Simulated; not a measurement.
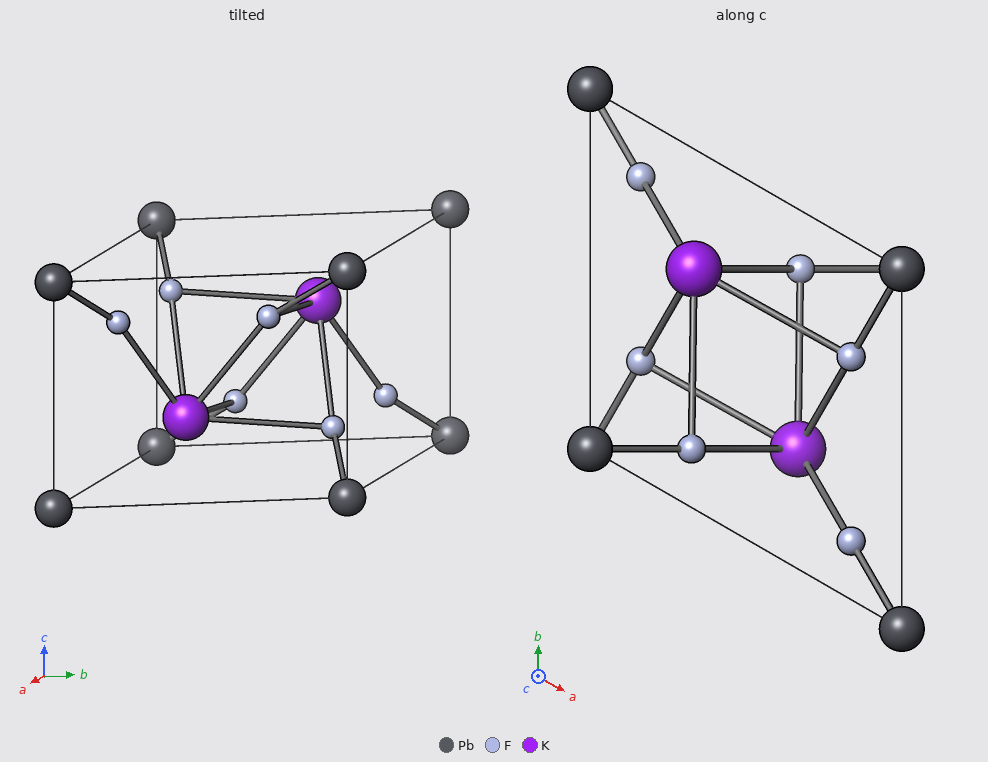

An orthographic ball-and-stick view of the structure, slightly off an axis and along the c axis. Thin lines show the conventional unit cell, with boundary atoms drawn in all their periodic places. Cell: a = 6.14 Å, b = 6.14 Å, c = 4.78 Å, α = 90.00°, β = 90.00°, γ = 120.00°.

The picture shows a generated cell, made by putting these elements into a known structure type (the compound may or may not exist in this form); the geometry isn't optimised. It went into a calculation with the program.

Q: Summary of the structure:

A: The stoichiometry is K$_{2}$PbF$_{6}$. Its lattice is primitive hexagonal, its space group P-3m1 (No. 164). Counting shared atoms by their share gives 2 K, 1 Pb, 6 F, or 9 atoms. Around each Pb lie six F in an octahedral arrangement at about 2.0 Å. About every F there are four K and one Pb in a distorted square pyramidal arrangement (about 2.9 to 3.1 Å to K, 2.0 Å to Pb). About every K there are twelve F in a distorted anticuboctahedral arrangement at about 2.9 to 3.1 Å. With all bonds counted the structure is a three-dimensional framework. Leaving out the bonds to K, what remains is separate PbF6 groups.

Results below were computed with DFT, PAW plane waves, PBE; the settings were plane-wave cutoff 420 eV, k-points about 0.24 Å⁻¹ apart, Gaussian smearing of 0.044 eV, no spin polarisation.

Q: How large a gap does the method give, if there is one?

A: An insulator at this level, with a gap of 4.04 eV on the k-mesh.

Q: What charge does Bader's analysis assign to each element?

A: K +0.91 e; Pb +2.39 e; F -0.70 e.

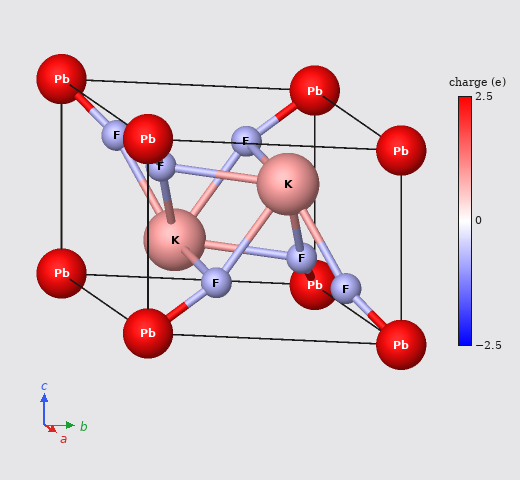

The atoms coloured by those charges. The run's cell of 9 atoms is drawn, so axes and origin can differ from the first picture.

Q: Is this the optimised geometry for these settings?

A: No. The largest force is 1.00 eV/Å, on F. The pressure is 3.8 GPa, so the cell would expand.

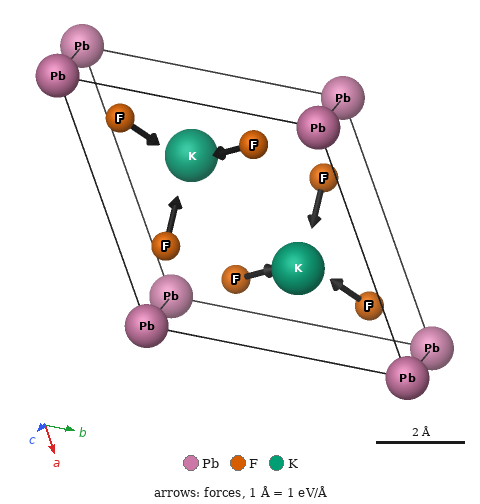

The forces as arrows. The run's cell of 9 atoms is drawn, so axes and origin can differ from the first picture.

Time and hardware: the run behind this (9 atoms in its input) took 72 s of wall time on one thread (processor not recorded). The program was a development build.
